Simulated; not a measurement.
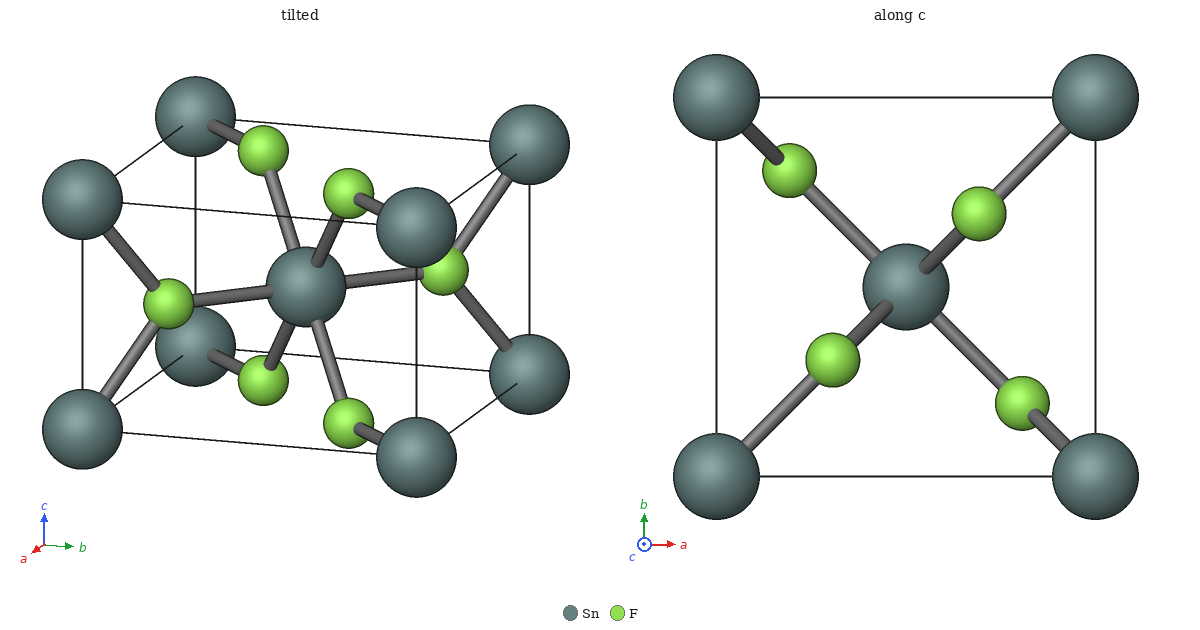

The figure gives a ball-and-stick picture of the atoms, viewed slightly off an axis and along the c axis. One conventional unit cell is framed, with atoms on its boundary repeated. Cell: a = 5.07 Å, b = 5.07 Å, c = 3.41 Å, α = 90.00°, β = 90.00°, γ = 90.00°.

The structure is a generated cell, made by putting these elements into a known structure type (the compound may or may not exist in this form); no relaxation was done. A calculation with the program used it as input.

### Notes on the structure:

This is SnF₂. The space group is P4_2/mnm (No. 136); the lattice is primitive tetragonal. Type of structure: rutile. Content of the cell: 2 Sn, 4 F (Z = 2). The neighbours of Sn are six F in a distorted octahedral arrangement at about 2.2 Å. About every F there are three Sn at about 2.2 Å. The bonds build a three-dimensional framework.

The calculation used DFT, PAW plane waves, r2SCAN, with an energy cutoff of 500 eV, 5×5×8 k-mesh, cold smearing of 0.024 eV, no spin polarisation.

### What does the calculation say: metal or gapped?

A semiconductor at this level, with a gap of 1.55 eV on the k-mesh.

### List the Bader charges.

Sn +1.71 e; F -0.85 e.

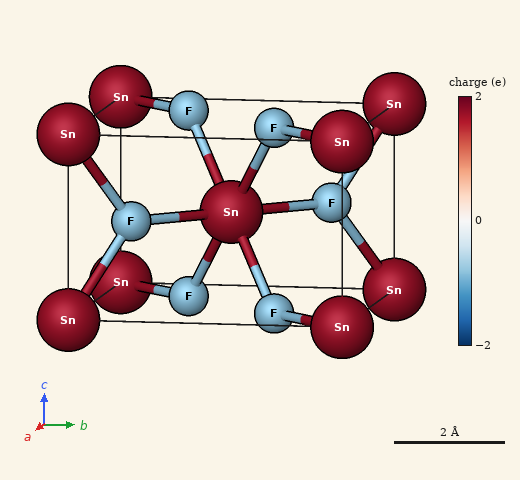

The atoms coloured by those charges. The run's cell of 6 atoms is drawn.

### Is the structure in equilibrium?

No. The largest force is 0.70 eV/Å, on F. The pressure is 32.6 GPa, so the cell would expand.

Time and hardware: the run behind this (6 atoms in its input) took 66 s (wall time) on one thread (processor not recorded). The command was `dft run input.yaml --threads 1 --pin off --max-ram 2560MiB --backend cpu --events-out ev --progress --plain --runs-dir out`. The program was a development build.
